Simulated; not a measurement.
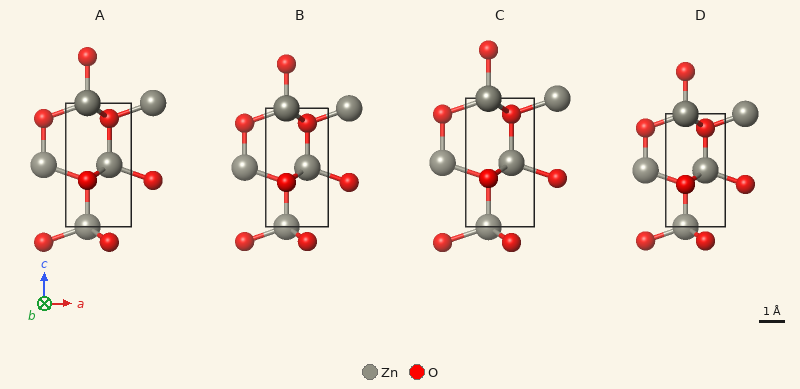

4 geometries from one relaxation of a crystal of ZnO (built on the wurtzite type), in shuffled order. Style: ball-and-stick. Shown: the cell of the calculation, along the b axis.

All numbers below come from DFT, PBEsol, plane waves, PAW. (plane-wave cutoff 420 eV; k-point mesh 9 × 9 × 6; occupations fermi dirac; smearing width 0.03 eV; no spin polarisation; cell and atoms relaxed; force threshold 0.01 eV/Å; at most 120 steps)

Put them in the order of the run, from the start to the converged end.

Answer. D, B, A, C. They are steps 0, 1, 2, 12, at +5.025 eV per cell of the calculation, +1.969 eV per cell of the calculation, +0.613 eV per cell of the calculation relative to the last. After 9 accepted moves (12 points after the start) the energy has fallen by 5.025 eV per cell of the calculation. Largest force component: 0.12 eV/Å at the start, 0.00039 eV/Å at the end. The pressure goes from 147.58 to 0.01 GPa. The SCF was repeated 3 times at an unchanged geometry on a basis and grid sized afresh for the cell, which shifted the energy by 0.355 eV per cell of the calculation at most. The largest moves relative to the cell, 0.010 Å, are those of Zn and O atoms. Largest moves by element: Zn 0.010 Å, O 0.010 Å. The volume changes by +50.6 %, with a = b 2.807 → 3.230 Å (+15.1 %), c 4.584 → 5.215 Å (+13.8 %). Near-neighbour distances that change, for instance: O–Zn 1.719 → 1.976 Å. The space group stays P6_3mc (No. 186).

Run time: the PBEsol relaxation behind this (4 atoms in its input) took 25 s of wall time on 2 threads of Arm Neoverse V2, with a peak memory of 0.34 GiB. Launch command: `dft run input.yaml --threads 2 --pin off --max-ram 2211MiB --backend cpu --events-out ev --progress --plain --runs-dir out`. The host was shared with other jobs. The program was a development build.
